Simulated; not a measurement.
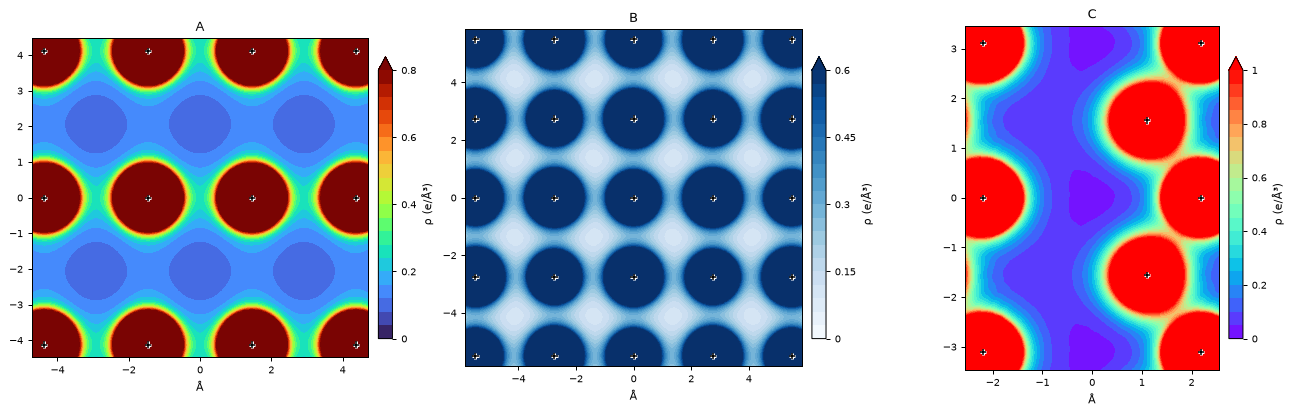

The valence pseudo-density of 3 systems, each on a plane through atoms (crosses mark nuclei in the plane).

Computed with Kohn-Sham DFT of a periodic cell, HSEsol, built-in PAW.

System 1: InPd, the (010) plane of the conventional cell. Space group Fm-3m; a generated structure, not necessarily the stable one; computed pressure about −7 GPa in this cell.

```cif
data_structure
_symmetry_space_group_name_H-M 'P 1'
_symmetry_Int_Tables_number 1
_cell_length_a 5.4921
_cell_length_b 5.4921
_cell_length_c 5.4921
_cell_angle_alpha 90.000
_cell_angle_beta 90.000
_cell_angle_gamma 90.000
_cell_volume 165.66
loop_
_atom_site_label
_atom_site_type_symbol
_atom_site_fract_x
_atom_site_fract_y
_atom_site_fract_z
_atom_site_occupancy
In1 In 0.00000 0.00000 0.00000 1
In2 In 0.50000 0.50000 0.00000 1
In3 In 0.50000 0.00000 0.50000 1
In4 In 0.00000 0.50000 0.50000 1
Pd1 Pd 0.50000 0.00000 0.00000 1
Pd2 Pd 0.00000 0.50000 0.00000 1
Pd3 Pd 0.00000 0.00000 0.50000 1
Pd4 Pd 0.50000 0.50000 0.50000 1
```

System 2: NiO, the (110) plane of the conventional cell. Space group F-43m; a generated structure, not necessarily the stable one; spin-polarised.

System 3: Hf, the (110) plane of the conventional cell. Space group Pm-3m; a generated structure, not necessarily the stable one.

```yaml
crystal:
  lattice:
    - [2.91381, 0.00000, 0.00000]
    - [0.00000, 2.91381, 0.00000]
    - [0.00000, 0.00000, 2.91381]
  atoms:
    - { symbol: Hf, position: [0.50000, 0.50000, 0.50000] }
```

Match each panel to its system.

Panel A is system 3, Hf: the plane holds Hf. Hf–Hf (2.91 Å): the density is about 0.27 e/Å³ at the midpoint. Panel B is system 1, InPd: the plane holds In and Pd. In–Pd (2.75 Å): ρ at the midpoint is about 0.29 e/Å³. Panel C is system 2, NiO: the plane holds Ni and O. Ni–O (1.90 Å): the density is about 0.73 e/Å³ at the midpoint.

Wall-clock times: HSEsol band structure (2 runs), 17 to 24 s each on one NVIDIA H100 GPU, with 2 threads of AMD EPYC 7R13 (Zen 3); HSEsol cell relaxation (2 atoms), 99 s on 2 threads of Arm Neoverse V1. Launch command of the longest: `dft run input.yaml --threads 2 --pin off --max-ram 5632MiB --backend cpu --events-out ev --progress --plain --runs-dir out`. This isn't a like-for-like benchmark. The hosts were shared, and the program was a development build.
